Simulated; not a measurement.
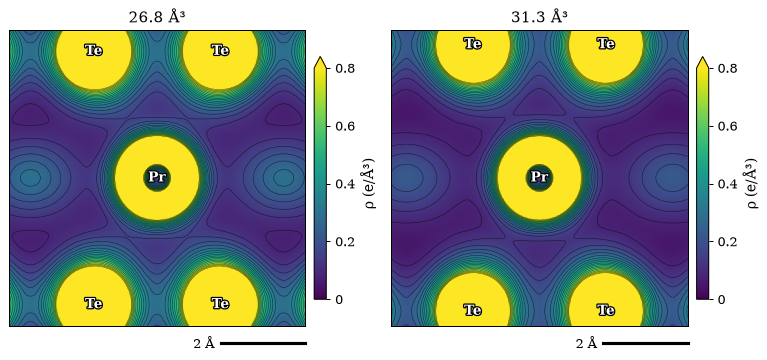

PrTe₃. The valence electron density of cells scaled evenly to different volumes (given per atom above each panel), on the (100) plane of each (indices in the axes of the cell below), at one length scale and on one colour scale.

A generated structure, not necessarily the stable one; computed without spin polarisation; no Hubbard U on the f states and no spin–orbit coupling.

Computed with DFT PBE, scalar-relativistic, plane waves, PAW; 4f electrons in the core of a trivalent norm-conserving potential.

The density is the valence pseudo-density of a pseudopotential calculation; it isn't the true density close to the nuclei.

The largest cell:

```
Pr Te
1.0
     6.30094    0.00000    0.00000
     0.00000    6.30094    0.00000
     0.00000    0.00000    6.30094
Pr Te
2 6
Direct
  0.00000 0.00000 0.00000
  0.50000 0.50000 0.50000
  0.25000 0.00000 0.50000
  0.50000 0.75000 0.00000
  0.75000 0.00000 0.50000
  0.50000 0.25000 0.00000
  0.00000 0.50000 0.75000
  0.00000 0.50000 0.25000
```

| volume (Å³/atom) | Te–Te contact in the plane (Å) | ρ at its midpoint (e/Å³) | pressure (GPa) | 
| --- | --- | --- | --- |
| 26.84 | 2.994 | 0.294 | 6.5 | 
| 30.38 | 3.120 | ? | ? | 
| 31.27 | 3.150 | 0.227 | −2.9 | 

Q: Estimate the missing row, and compare with the calculation.

A: Over the known rows ln ρ falls by 1.66 per Å of Te–Te distance (the line through the two), which gives 0.239 e/Å³ at 3.120 Å; the calculation gives 0.238 e/Å³. For the pressure, a straight line in volume between the neighbouring rows gives −1.0 GPa; the calculation gives −1.6, lower because pressure rises ever faster on compression.

Time and hardware: 3 timed runs behind this (PBE single point; inputs of 8 atoms) took 73 to 90 s of wall time each, on one thread of Intel Xeon at 2.5 GHz (Skylake/Cascade Lake). Launch command: `dft run input.yaml --threads 1 --pin off --max-ram 2816MiB --backend cpu --events-out ev --progress --plain --runs-dir out`. The hosts were shared, and the program was a development build.
